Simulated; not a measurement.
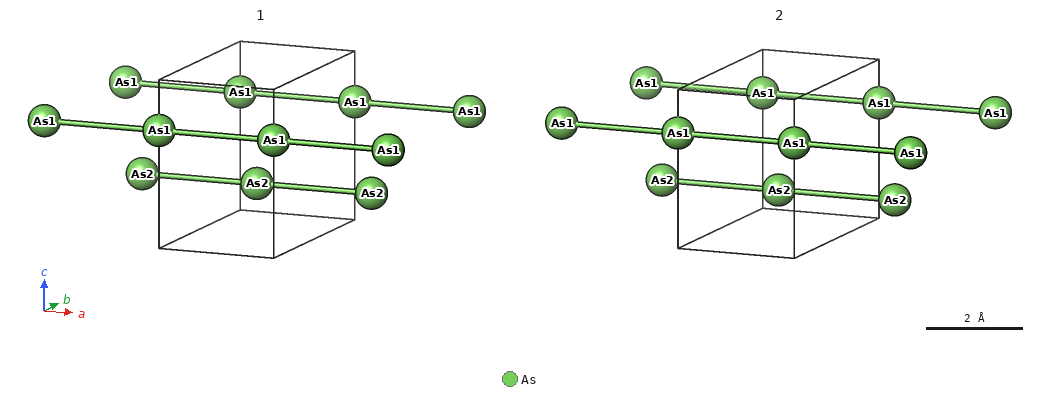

Two geometries of a crystal of As (a generated structure, set up in Pmmn) (coarse preliminary run), drawn at one scale. One is the start of a relaxation, the other its converged end. Style: ball-and-stick. Shown: the cell of the calculation, slightly off an axis.

Level of theory: DFT PBE, scalar-relativistic, plane waves, PAW. Set-up: plane-wave cutoff 420 eV; k-point mesh 6 × 4 × 6; occupations gaussian; smearing width 0.1 eV; no spin polarisation; cell and atoms relaxed; force threshold 0.04 eV/Å; at most 70 steps.

Which of the two is the end point?

Answer. Structure 2 is the relaxed one. The largest moves relative to the cell, 0.092 Å, are those of As1 and As2. As1 goes along +c. The volume changes by −0.3 %, with a 2.607 → 2.646 Å (+1.5 %), b 4.352 → 4.540 Å (+4.3 %), c 3.606 → 3.395 Å (−5.8 %). Near-neighbour distances that change, for instance: As1–As1 2.607 → 2.646 Å. The space group stays Pmmn (No. 59). After 5 accepted moves (7 points after the start) the energy has fallen by 30.8 meV per atom. Largest force component: 0.28 eV/Å at the start, 0.0037 eV/Å at the end. The pressure goes from 2.67 to 0.06 GPa. The line search rejected the trial step at point 5 of the run, counted from 0. The SCF was repeated once at an unchanged geometry on a basis and grid sized afresh for the cell, which shifted the energy by less than 0.05 meV per atom at most.

Limits of the set-up: the k-point mesh may be coarse for a cell with partly filled bands.

Run time: the PBE cell relaxation behind this (2 atoms in its input) took 34 s of wall time on one thread of Arm Neoverse N1, with a peak memory of 0.32 GiB. Command: `dft run input.yaml --threads 1 --pin off --max-ram 2560MiB --backend cpu --events-out ev --progress --plain --runs-dir out`. The host was shared, so the time is rough. The program was a development build.
